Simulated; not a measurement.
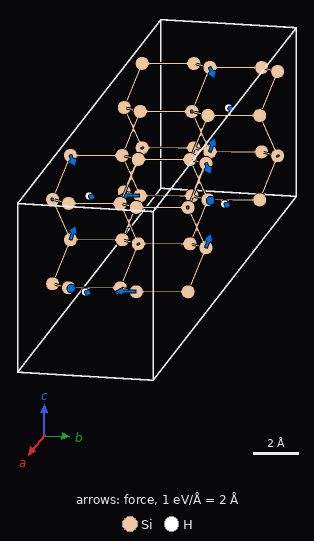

Starting geometry of a defect cell of composition Si16H (cell charge +1) with the computed forces as blue arrows. A ball-and-stick model of the conventional cell (2 times the calculation's cell) (origin shifted), seen from a free direction. Lengths and directions refer to the drawn axes.

It is an interstitial H in diamond Si. The run was meant to prepare an end point of a later path (interstitial hop) calculation, from a guessed geometry; whether the relaxed structure still is that end point isn't judged here.

These are results of DFT PBE, scalar-relativistic, plane waves, PAW, not measurements. Settings: plane-wave cutoff 420 eV; k-point mesh 2 × 2 × 2; occupations gaussian; smearing width 0.05 eV; no spin polarisation; atoms relaxed in a fixed cell; force threshold 0.03 eV/Å; at most 60 steps.

What follows when this structure is relaxed?

It isn't relaxed: the largest force vector, on a Si atom, is 0.49 eV/Å. The final displacements have little in common with the starting forces (cosine between the two patterns 0.18). The atom that moves furthest is the H atom (1.48 Å roughly along [−2 1 −2]). By element the largest moves are H 1.48 Å, Si 0.34 Å. The cell doesn't change. Near-neighbour distances that change, for instance: H–Si 2.666 → 1.606 Å, H–Si 2.313 → 1.607 Å, Si–Si 2.351 → 2.939 Å, Si–Si 2.351 → 2.320 Å. New near contacts form: H–Si (2.31 → 1.61 Å), H–Si (2.67 → 1.61 Å). Bond angles that change, for instance: Si–Si–Si 109.5° → 95.4°, Si–Si–Si 109.5° → 96.5°, Si–Si–Si 109.5° → 98.8°. The energy falls by 1.117 eV per cell of the calculation in 12 geometry steps. The largest force component goes from 0.31 to 0.026 eV/Å.

Limits of the set-up: the periodic images lie only 7.7 Å apart, so the values are limited by the cell's size; the cell is charged, on a uniform background, and energies carry no finite-size correction.

Cost: the PBE relaxation behind this (17 atoms in its input) took 78 s (wall time) on one thread of Intel Xeon Platinum 8259CL (Skylake/Cascade Lake). The command was `dft run input.yaml --threads 1 --pin off --max-ram 3072MiB --backend cpu --events-out ev --progress --plain --runs-dir out`. The host was shared, and the program was a development build.
